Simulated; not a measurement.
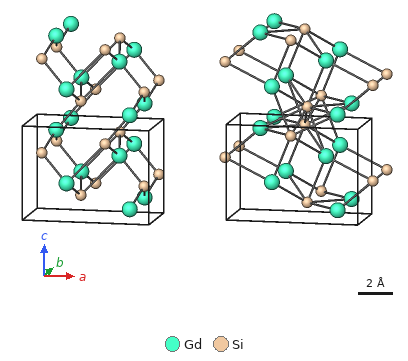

Two geometries of a crystal of GdSi (a generated structure, set up in Pnma) (coarse preliminary run), drawn at one scale. One is the start of a relaxation, the other its converged end. A ball-and-stick model of the cell of the calculation, repeated 1 × 2 × 2 with one cell outlined, seen slightly off an axis.

The calculation used DFT PBE, scalar-relativistic, plane waves, PAW. (plane-wave cutoff 420 eV; k-point mesh 4 × 6 × 4; occupations gaussian; smearing width 0.1 eV; collinear spin; cell and atoms relaxed; force threshold 0.05 eV/Å; at most 80 steps)

**Which one is relaxed?**

The right one is the relaxed one. The largest moves relative to the cell, 1.34 Å, are those of Si atoms. Largest moves by element: Si 1.34 Å, Gd 0.05 Å. The volume changes by −0.1 %, with a 7.674 → 7.968 Å (+3.8 %), b 4.114 → 3.893 Å (−5.4 %), c 5.660 → 5.755 Å (+1.7 %). Near-neighbour distances that change, for instance: Si–Si 3.541 → 2.487 Å, Gd–Si 4.004 → 2.989 Å, Gd–Si 2.328 → 3.162 Å, Gd–Si 3.963 → 3.143 Å. New near contacts form, among them: Gd–Si (3.96 → 3.14 Å), Gd–Si (4.00 → 2.99 Å). Bond angles that change, for instance: Si–Gd–Si 122.5° → 81.2°, Gd–Si–Gd 122.5° → 81.2°, Gd–Si–Gd 176.5° → 138.1°. The space group stays Pnma (No. 62). The energy falls by 2285 meV per atom in 10 accepted moves (12 points after the start). Largest force component: 5.6 eV/Å at the start, 0.015 eV/Å at the end. Pressure: 33.52 GPa at the start and 0.05 GPa at the end. The line search rejected the trial step at point 9 of the run, counted from 0. At 1 point the geometry stayed and the basis and grid were re-selected for the new cell (energy shift of 0.1 meV per atom at most each time). The run took 3.1 min on 8 threads of Arm Neoverse V1, with other jobs on the host, peak memory 1.3 GiB.
